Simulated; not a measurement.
This input was run:

```
crystal:
  lattice:
    - [3.142012, 0.0, 0.0]
    - [0.0, 3.142012, 0.0]
    - [0.0, 0.0, 8.8599901]
  atoms:
    - { symbol: Al, position: [0.5, 0.5, 0.254172] }
    - { symbol: Al, position: [0.0, 0.0, 0.5] }
    - { symbol: Al, position: [0.5, 0.5, 0.745828] }
    - { symbol: Ga, position: [0.0, 0.0, 0.0] }
    - { symbol: "N", position: [0.5, 0.0, 0.132789] }
    - { symbol: "N", position: [0.0, 0.5, 0.376974] }
    - { symbol: "N", position: [0.5, 0.0, 0.623026] }
    - { symbol: "N", position: [0.0, 0.5, 0.867211] }
basis:
  ecutwfc: 500
kpoints:
  mp_grid: { grid: [8, 8, 4] }
  band_path:
    path:
      - [[0.0, 0.0, 0.0], [0.0, 0.5, 0.0], [0.5, 0.5, 0.0], [0.0, 0.0, 0.0], [0.0, 0.0, 0.5], [0.0, 0.5, 0.5], [0.5, 0.5, 0.5], [0.0, 0.0, 0.5]]
      - [[0.0, 0.5, 0.0], [0.0, 0.5, 0.5]]
      - [[0.5, 0.5, 0.0], [0.5, 0.5, 0.5]]
    npoints: 14
hamiltonian:
  xc: r2scan
scf:
  occupations: { method: gaussian, width: 0.02 }
  n_extra_bands: 20
output:
  forces: true
  stress: true
  eigenvalues: true
  populations: true
  dos: { projected: true, de: 0.02, nscf_kmesh: { grid: [12, 12, 6] } }
  bader: true
```

Run as:
```bash
dft run input.yaml --threads 4 --pin off --max-ram 8192MiB --backend cpu --events-out ev --progress --plain --runs-dir out
```

What Bader charges does it give?

The Bader charges are Al +2.47 e, Ga +1.62 e and N from −2.47 to −2.05 e. Summed over the cell, Al gives up most (7.4 e) and N takes most (9.0 e). The charges of the N atoms differ by up to 0.42 e, so they sit on unlike sites.

The structure is an invented one, so it need not be a known or stable phase. The cell is at −5 GPa in this functional.

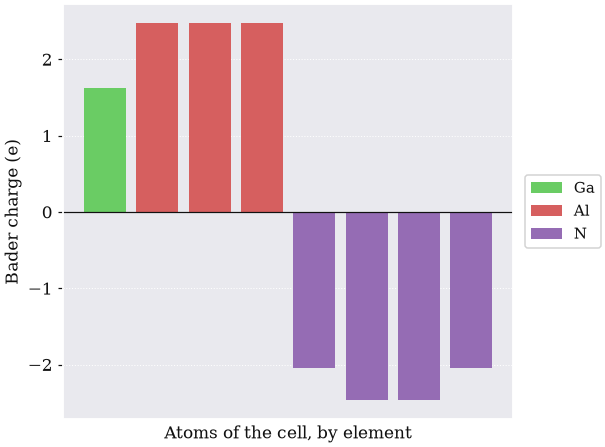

Bader charges of the atoms (positive: electrons lost).

Timing: the r2SCAN single point behind this (8 atoms in its input) took 31 s of wall time on 4 threads of AMD EPYC 9R45 (Zen 5), with a peak memory of 0.83 GiB. The host was shared, so the time is rough. The program was a development build.
